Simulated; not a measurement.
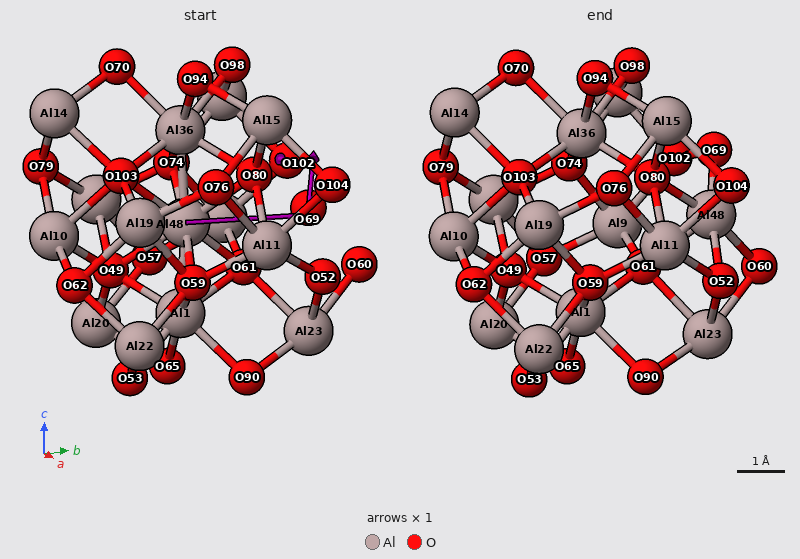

The structure of a defect cell of composition Al$_{48}$O$_{73}$ before (left) and after (right) a relaxation, at one scale. The purple arrows give the displacements, at their true length.

The picture is a ball-and-stick view of the atoms within 4.2 Å of the atom that moves most (axes of the cell of the calculation (origin shifted)), seen slightly off an axis.

These are results of DFT, PBEsol, PAW, plane waves, not measurements. Settings: plane-wave cutoff 420 eV; k-point mesh 1 × 1 × 1; mesh shifted by (0.25, 0.25, 0.25); no spin polarisation; atoms relaxed in a fixed cell; force threshold 0.03 eV/Å; at most 80 steps.

> Describe what moved and what it gained.

An Al atom moves most: 2.70 Å roughly along [1 2 0]. Largest moves by element: Al 2.70 Å, O 1.49 Å. The lattice vectors keep their values. Near-neighbour distances that change, for instance: Al–O 2.027 → 4.493 Å, Al–O 2.045 → 4.402 Å, Al–O 4.135 → 1.979 Å, Al–Al 1.938 → 3.471 Å. New near contacts form, among them: Al–O (2.69 → 1.74 Å), Al–O (3.23 → 1.82 Å), Al–O (4.13 → 1.98 Å), O–O (1.87 → 1.42 Å). Near contacts open, among them: Al–O (1.99 → 3.44 Å), Al–O (2.00 → 3.47 Å), Al–O (2.03 → 4.49 Å), Al–O (2.04 → 4.40 Å). Bond angles that change, for instance: Al–O–Al 60.5° → 127.3°, Al–O–Al 61.4° → 124.4°, Al–O–Al 134.3° → 81.1°. After 25 geometry steps the energy has fallen by 21.168 eV per cell of the calculation. Largest force component: 12 eV/Å at the start, 0.013 eV/Å at the end.

Time and hardware: the PBEsol relaxation behind this (121 atoms in its input) took 26 s of wall time on one NVIDIA GB200 GPU, with 8 threads of Arm Neoverse V2. The command was `dft run in.yaml --threads 8 --pin off --max-ram 118750MiB --runs-dir r --events-out ev --progress --plain --backend cuda --devices 0, --max-vram 170GiB`. The host was shared with other jobs. The program was a development build.
